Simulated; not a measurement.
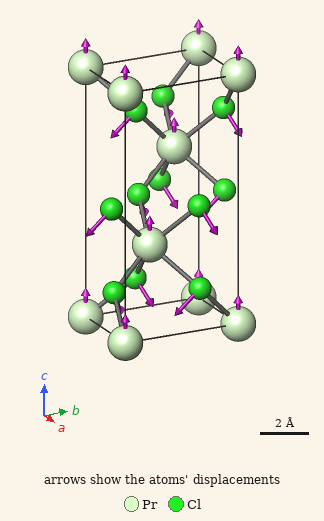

One vibrational mode of solid PrCl$_{3}$ (a generated structure) at the zone centre. Displacements are drawn as purple arrows; their common scale and sign are arbitrary. Style: ball-and-stick. Shown: the conventional cell (3 times the calculation's cell), slightly off an axis. Lengths and directions refer to the drawn axes.

These are results of DFT PBE, scalar-relativistic, plane waves, PAW; 4f electrons in the core of a trivalent norm-conserving potential, not measurements.

Input
```yaml
crystal:
  lattice:
    - [3.3039482555, 1.9075354148, 3.5217503841]
    - [-3.3039482555, 1.9075354148, 3.5217503841]
    - [0.0, -3.8150708294, 3.5217503842]
  atoms:
    - { symbol: Pr, position: [0.0, 0.0, 0.0] }
    - { symbol: Cl, position: [0.5, 0.1534453218, 0.8465546782] }
    - { symbol: Cl, position: [0.8465546782, 0.5, 0.1534453218] }
    - { symbol: Cl, position: [0.1534453218, 0.8465546782, 0.5] }
basis:
  ecutwfc: 660
kpoints:
  mp_grid: { grid: [6, 6, 6] }
hamiltonian:
  xc: pbe
  pseudopotentials:
    kind: paw
    paw: { Pr: "pseudopotentials/pbe/nc/lanthanide_3plus/Pr.nc.paw" }
scf:
  occupations: { method: fixed }
output:
  eigenvalues: true
phonons:
  method: dfpt
  dielectric: true
  rigid_motions: translations
  eigenvectors: true
```

Run as
```bash
dft run input.yaml --threads 1 --pin off --max-ram 2560MiB --backend cpu --events-out ev --progress --plain --runs-dir out
```

Frequencies are those without the non-analytic (LO–TO) term.

> Give the symmetry, activity and frequency of this mode.

This is the A₂ mode at 76 cm⁻¹, the lowest optical level, infrared-active by symmetry. It mainly bends the Cl–Pr bonds; the kinetic energy is shared as Cl 72 %, Pr 28 %. Its infrared intensity is 2.3 (D/Å)²/amu.

The PBE phonon run behind this needed 21 min of wall time on one thread of Intel Xeon at 2.5 GHz (Skylake/Cascade Lake), with a peak memory of 2.2 GiB. The host was shared with other jobs. The program was a development build.
